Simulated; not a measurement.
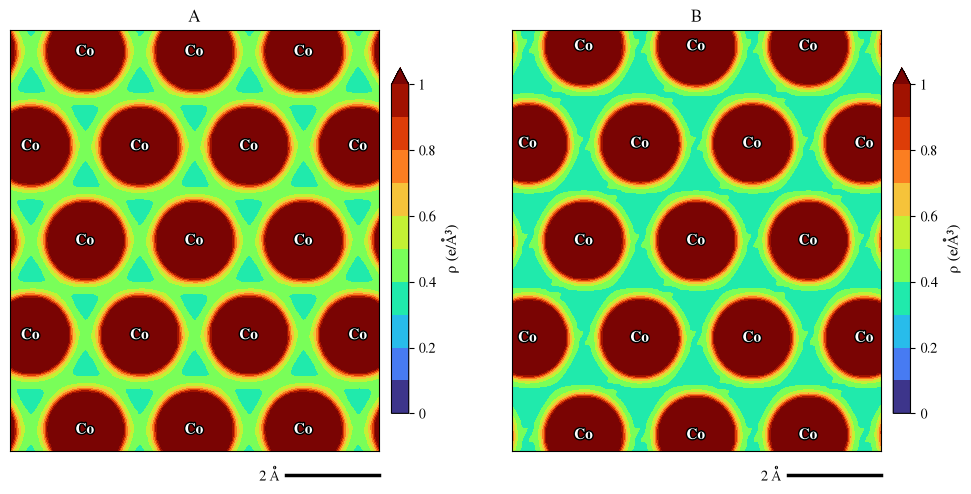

Co. The valence electron density of two cells that differ in size, on the (010) plane of each (indices in the axes of the calculation cell), at one length scale and on one colour scale; one has 9.2 and the other 10.0 Å³ an atom.

Level of theory: DFT, r2SCAN, plane waves (500 eV) with PAW, scalar-relativistic.

The larger cell:

```xyz
1
Lattice="0.0000 1.7074 1.7074 1.7074 0.0000 1.7074 1.7074 1.7074 0.0000" Properties=species:S:1:pos:R:3 pbc="T T T"
Co    0.0000    0.0000    0.0000
```

The smaller cell: a = 2.348 Å, b = 2.348 Å, c = 2.348 Å, α = 60.00°, β = 60.00°, γ = 60.00°.

Which is the denser cell? Describe the effect of the change.

Panel A is the smaller cell, by 8 % in volume. From the larger cell to the smaller, the shortest Co–Co contact goes from 2.41 to 2.35 Å, and the density at its midpoint from 0.38 to 0.41 e/Å³.

Of two timed runs behind this, the shorter took 7.1 s of wall time and the longer 15 s, on one thread of Intel Xeon Platinum 8259CL (Skylake/Cascade Lake). Of these: r2SCAN equation of state, 7.1 s. The hosts were shared, and the program was a development build.
